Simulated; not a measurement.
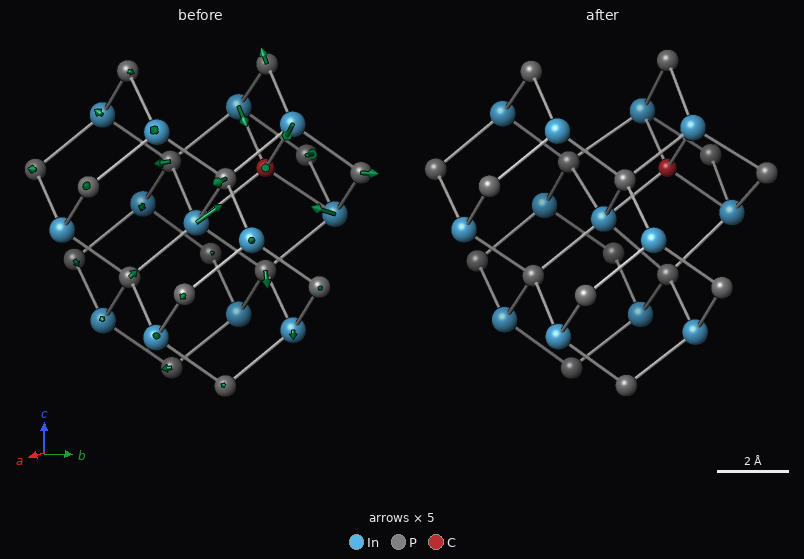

The structure of a defect cell of composition In32P32C (cell charge −1) before (left) and after (right) a relaxation, at one scale. The green arrows give the displacements, 5 times their true length.

Style: ball-and-stick. Shown: the atoms within 5.8 Å of the atom that moves most (axes of the cell of the calculation (origin shifted)), slightly off an axis.

Computed with DFT, PBEsol, PAW, plane waves. Settings: plane-wave cutoff 420 eV; k-point mesh 1 × 1 × 1; mesh shifted by (0.25, 0.25, 0.25); collinear spin; atoms relaxed in a fixed cell; force threshold 0.03 eV/Å; at most 80 steps.

### Summarise the run.

After 3 geometry steps the energy has fallen by 0.774 eV per cell of the calculation. Largest force component: 0.82 eV/Å at the start, 0.023 eV/Å at the end. The largest move is that of an In atom, 0.19 Å roughly along [−2 3 2]. Largest moves by element: In 0.19 Å, P 0.14 Å, C 0.06 Å. The cell stays as it was. Near-neighbour distances that change, for instance: C–In 2.596 → 2.383 Å, C–In 2.570 → 2.383 Å, C–In 2.527 → 2.395 Å, In–P 2.505 → 2.629 Å. Among the angles between lasting bonds that change: In–P–In 110.7° → 98.3°, In–P–In 110.4° → 98.8°, P–In–C 68.1° → 76.6°. Cost: 5.7 s on 1 × NVIDIA GB200 with 8 threads of Arm Neoverse-V2, peak memory 2.1 GiB.

Limits of the set-up: the cell is charged, on a uniform background, and energies carry no finite-size correction.
